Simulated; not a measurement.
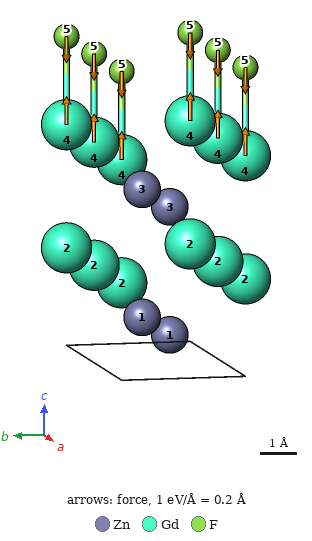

Starting geometry of a slab of composition Gd2Zn2F (cut from the Pm-3m phase) with the computed forces as orange arrows. The picture is a ball-and-stick view of the 2 × 1 repeat of the cell, outlined in the plane, without the vacuum, seen from a free direction.

The slab is the (1 0 0) face of GdZn with F on it. 2 atoms are held fixed.

Computed with an electronic-structure code, DFT PBE+U, scalar-relativistic, plane waves, PAW. (plane-wave cutoff 420 eV; k-point mesh 7 × 7 × 1; occupations gaussian; smearing width 0.1 eV; U Gd 6.0 eV; collinear spin; dipole correction; atoms relaxed in a fixed cell; force threshold 0.03 eV/Å; at most 70 steps)

### Is this structure relaxed? If not, where do the atoms go?

It isn't relaxed: the largest force vector, on Gd4, is 4.18 eV/Å. The final displacements follow the starting forces only in part (cosine between the two patterns 0.83). F5 moves most: 0.45 Å along the normal (−c). Largest moves by element: F 0.45 Å, Gd 0.11 Å, Zn 0.02 Å. The lattice vectors keep their values. Near-neighbour distances that change, for instance: Gd4–F5 2.540 → 1.984 Å, Gd2–Gd4 3.543 → 3.650 Å, Zn3–Gd4 3.048 → 3.119 Å, Gd2–Zn3 3.170 → 3.159 Å. The energy falls by 1.722 eV per cell of the calculation in 5 accepted moves (6 points after the start). Largest force component left free by the constraints: 4.2 eV/Å at the start, 0.0022 eV/Å at the end. The line search rejected the trial step at point 2 of the run, counted from 0.

Limits of the set-up: the periodic images lie only 3.6 Å apart, so the values are limited by the cell's size.

Cost: the PBE+U relaxation behind this (5 atoms in its input) took 54 s of wall time on 4 threads of Intel Xeon Platinum 8488C (Sapphire Rapids), with a peak memory of 0.97 GiB. Command: `dft run input.yaml --threads 4 --pin off --max-ram 10240MiB --backend cpu --events-out ev --progress --plain --runs-dir out`. The host was shared, and the program was a development build.
